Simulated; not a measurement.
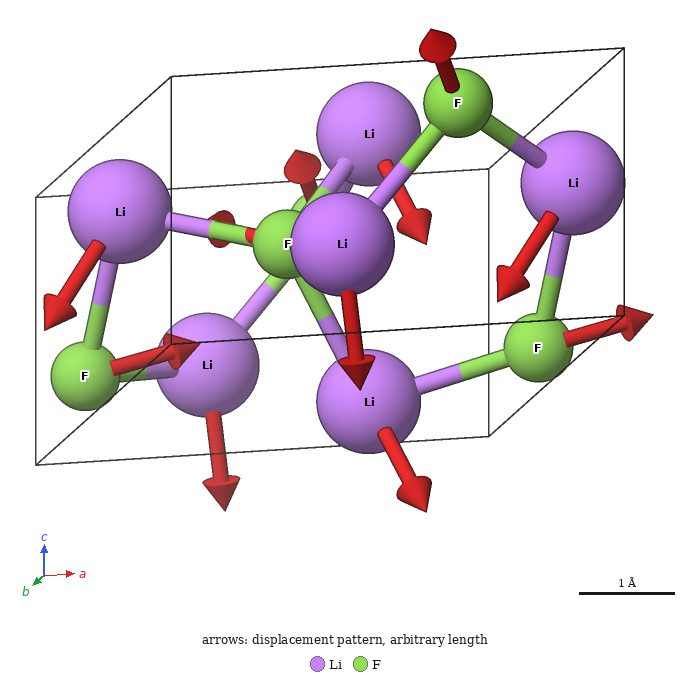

One vibrational mode of a crystal of LiF (a generated structure) at the zone centre. Displacements are drawn as red arrows; their common scale and sign are arbitrary. A ball-and-stick model of the cell of the calculation, seen from a free direction.

Level of theory: DFT PBE, scalar-relativistic, plane waves, PAW.

Input
```yaml
crystal:
  lattice:
    - [4.8956860493, 0.0, 0.0]
    - [-2.4478430247, 4.2397884877, 0.0]
    - [0.0, 0.0, 2.9275413202]
  atoms:
    - { symbol: Li, position: [0.6218602309, 0.6218602309, 0.0] }
    - { symbol: Li, position: [0.3781397691, 0.0, 0.3333333333] }
    - { symbol: Li, position: [0.0, 0.3781397691, 0.6666666667] }
    - { symbol: F, position: [0.0, 0.6337045193, 0.1666666667] }
    - { symbol: F, position: [0.3662954807, 0.3662954807, 0.5] }
    - { symbol: F, position: [0.6337045193, 0.0, 0.8333333333] }
basis:
  ecutwfc: 420
kpoints:
  mp_grid: { grid: [6, 6, 8] }
hamiltonian:
  xc: pbe
scf:
  occupations: { method: fixed }
output:
  eigenvalues: true
phonons:
  method: dfpt
  dielectric: true
  rigid_motions: translations
  eigenvectors: true
  qmesh: [2, 2, 4]
  temperatures: { t_max: 1000, t_step: 100 }
  qpath:
    path:
      - [[0.0, 0.0, 0.0], [0.5, 0.0, 0.0], [0.33333333, 0.33333333, 0.0], [0.0, 0.0, 0.0], [0.0, 0.0, 0.5], [0.5, 0.0, 0.5], [0.33333333, 0.33333333, 0.5], [0.0, 0.0, 0.5]]
      - [[0.5, 0.0, 0.5], [0.5, 0.0, 0.0]]
      - [[0.33333333, 0.33333333, 0.5], [0.33333333, 0.33333333, 0.0]]
    npoints: 8
```

Launched with:
```bash
dft run input.yaml --threads 1 --pin off --max-ram 2560MiB --backend cpu --events-out ev --progress --plain --runs-dir out
```

Frequencies are those without the non-analytic (LO–TO) term.

**Give the symmetry, activity and frequency of this mode.**

This is the A₂ mode at 11.1 THz, optical level 6 of 10, counted from below, infrared-active by symmetry. The kinetic energy is shared as F 69 %, Li 31 %. Its infrared intensity is 4.4 (D/Å)²/amu.

The PBE phonon run behind this took 18 min of wall time on one thread of Arm Neoverse V2, with a peak memory of 1 GiB. The host was shared, and the program was a development build.
